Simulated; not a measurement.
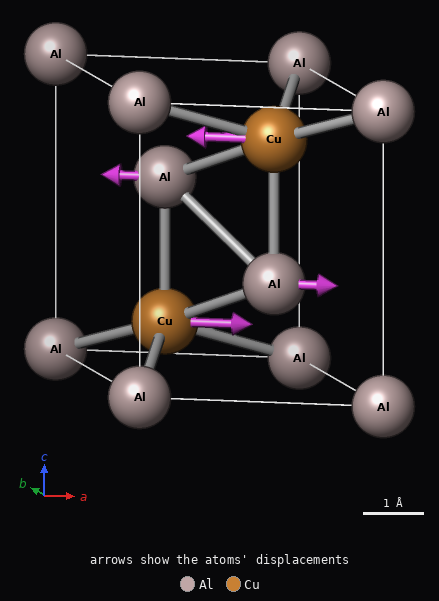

The lowest optical mode of crystalline Al3Cu2 (a generated structure), space group P-3m1 (No. 164), at the zone centre. The pink arrows give the relative displacements of the atoms. The picture is a ball-and-stick view of the cell of the calculation, seen slightly off an axis.

Level of theory: DFT PBE, scalar-relativistic, plane waves, PAW. Settings: plane-wave cutoff 420 eV; k-point mesh 12 × 12 × 8; occupations fermi dirac; smearing width 0.15 eV; no spin polarisation.

The frequencies depend somewhat on the k-mesh and the smearing.

Q: Is the structure stable against all modes at this point?

A: Yes: this softest mode has a real frequency, and so have all others here. That speaks for this wave vector alone: the rest of the zone isn't judged here. This is the E_g mode (doubly degenerate; one member of the set is drawn) at 116 cm⁻¹, the lowest optical level, Raman-active by symmetry. The Al (1a) atoms stay at rest; atoms of one kind move against one another, with no net shift of any sublattice; the kinetic energy is shared as Cu 85 %, Al 15 %.

The PBE phonon run behind this took 18 min of wall time on one thread of Arm Neoverse V2, with a peak memory of 1.7 GiB. Command: `dft run input.yaml --threads 1 --pin off --max-ram 2560MiB --backend cpu --events-out ev --progress --plain --runs-dir out`. The host was shared, and the program was a development build.
